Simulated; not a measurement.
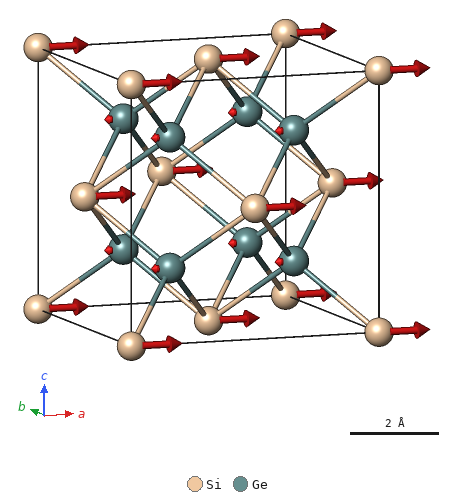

One vibrational mode of a crystal of SiGe₂ (a generated structure) at a fixed volume at the zone centre. The red arrows are the displacements of the atoms (eigenvector over the root of the mass), of arbitrary overall length and sign. The picture is a ball-and-stick view of the conventional cell (4 times the calculation's cell), seen slightly off an axis. Lengths and directions refer to the drawn axes.

Theory: DFT LDA, scalar-relativistic, plane waves, PAW.

Input file:
```yaml
crystal:
  lattice:
    - [0.0, 3.041, 3.041]
    - [3.041, 0.0, 3.041]
    - [3.041, 3.041, 0.0]
  atoms:
    - { symbol: Si, position: [0.0, 0.0, 0.0] }
    - { symbol: Ge, position: [0.25, 0.25, 0.25] }
    - { symbol: Ge, position: [0.75, 0.75, 0.75] }
basis:
  ecutwfc: 420
kpoints:
  mp_grid: { grid: [12, 12, 12] }
hamiltonian:
  xc: lda
scf:
  occupations: { method: fermi_dirac, width: 0.15 }
output:
  eigenvalues: true
phonons:
  method: dfpt
  eigenvectors: true
```

Launched with:
```bash
dft run input.yaml --threads 1 --pin off --max-ram 1228MiB --backend cpu --events-out ev --progress --plain --runs-dir out
```

The frequencies depend somewhat on the k-mesh and the smearing.

Q: What mode is this, and where does it lie in the spectrum?

A: This is the T₁u mode (triply degenerate; one member of the set is drawn) at 232 cm⁻¹, the highest optical level, infrared-active by symmetry. The Si sublattice moves against the Ge sublattice, along a; the kinetic energy is shared as Si 84 %, Ge 16 %. In this calculation the crystal has no gap, so free carriers would screen its infrared response.

The LDA phonon run behind this needed 31 s of wall time on one thread of Intel Xeon 6975P-C (Granite Rapids), with a peak memory of 0.89 GiB. The host was shared, and the program was a development build.
